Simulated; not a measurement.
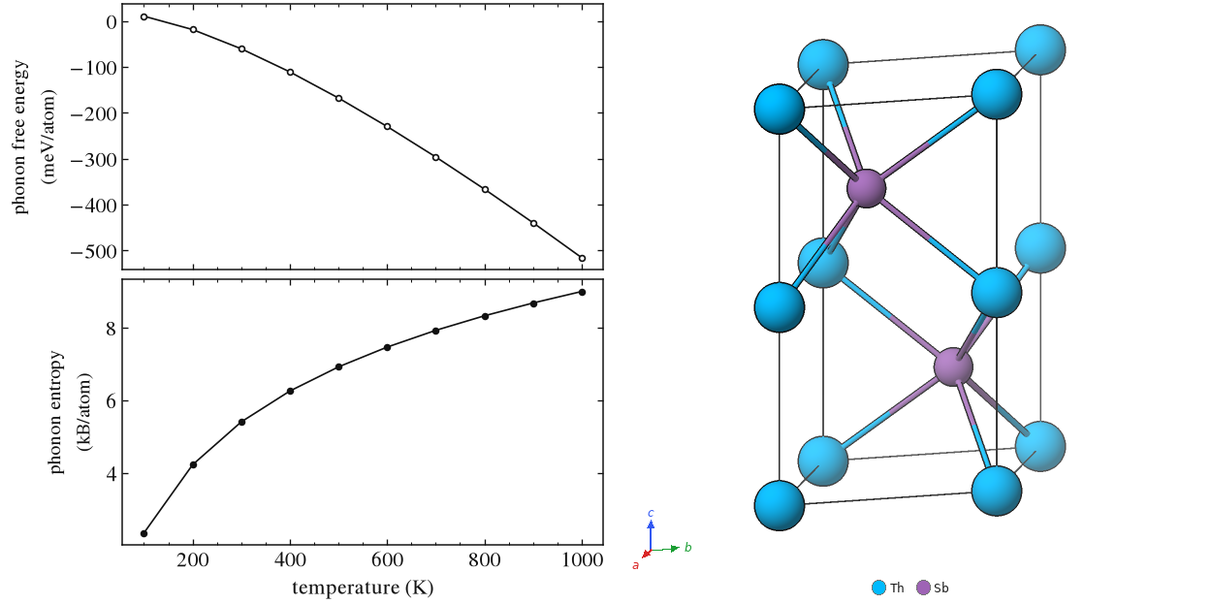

The picture above shows the phonon free energy and phonon entropy against temperature for ThSb, space group P6_3/mmc (No. 194) (cell built by us, not taken from a database). The conventional cell is drawn beside the plot.

Structure:
```yaml
crystal:
  lattice:
    - [4.38437, 0.00000, 0.00000]
    - [-2.19219, 3.79698, 0.00000]
    - [0.00000, 0.00000, 7.71830]
  atoms:
    - { symbol: Th, position: [0.00000, 0.00000, 0.00000] }
    - { symbol: Th, position: [0.00000, 0.00000, 0.50000] }
    - { symbol: Sb, position: [0.33333, 0.66667, 0.25000] }
    - { symbol: Sb, position: [0.66667, 0.33333, 0.75000] }
```

Computed with an electronic-structure code: plane-wave density functional theory, PAW datasets, Gaussian smearing 0.05 eV: harmonic lattice thermodynamics at fixed volume from displacements in the supercell given; kB is Boltzmann's constant. Level: PBEsol, no spin polarisation.

PAW set soft_2; wave cutoff 420 eV; symmetry use detected; k mesh of unit cell 8×8×4; supercell (2, 2, 1).

Read off the course of the phonon free energy.

Answer. It falls from 10 meV/atom at temperature 100 K to −516 meV/atom at 1000 K.

Read off the course of the phonon entropy.

Answer. It rises from 2.360 kB/atom at temperature 100 K to 8.989 kB/atom at 1000 K.

What does the calculation give for the zero point phonon energy?

Answer. 19 meV/atom.

Limits of the calculation: a metal or a gap under 0.1 eV, low and unstable modes depend on mesh and smearing.

Time and hardware: the PBEsol phonon run behind this needed 2.1 min of wall time on 4 threads (processor not recorded). The program was a development build.
